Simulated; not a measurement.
The compound is CdTe (space group Pm-3m, No. 221), taken as the input geometry of an electronic-structure calculation (not necessarily at equilibrium); the starting structure was generated, so it need not be a known form of this composition.

```yaml
crystal:
  lattice:
    - [3.76108, 0.00000, 0.00000]
    - [0.00000, 3.76108, 0.00000]
    - [0.00000, 0.00000, 3.76108]
  atoms:
    - { symbol: Cd, position: [0.00000, 0.00000, 0.00000] }
    - { symbol: Te, position: [0.50000, 0.50000, 0.50000] }
```

Bonds are taken as Cd–Te below 3.7 Å; no other contact counts. Atoms with one bond or none are removed and atoms with two bonds are replaced by edges, until no such atom is left.

Derive the underlying net.

The result is a uninodal 8-connected, three-periodic net: Cd and Te are 8-connected nodes. It is the bcu net, known from CsCl and the body-centred cubic metals. It is a single net, without interpenetration.

```csv
node,links,point symbol,coordination sequence
Cd and Te,8,4²⁴·6⁴,8 26 56 98 152 218 296 386
```

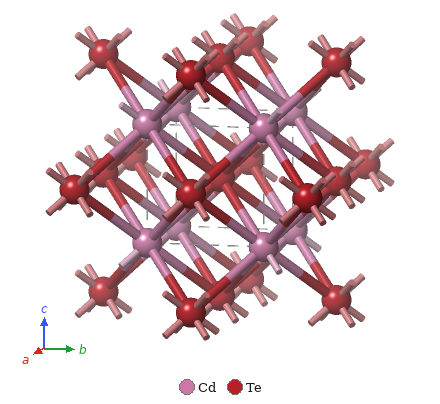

Nodes are coloured by element. Edges to nodes outside the piece are drawn as stubs.

The r2SCAN single point behind this (2 atoms in its input) took 0.74 s on 4 threads (processor not recorded). Command: `dft run input.yaml --threads 4 --pin off --max-ram 3686MiB --backend cpu --events-out ev --progress --plain --runs-dir out`. The program was a development build.
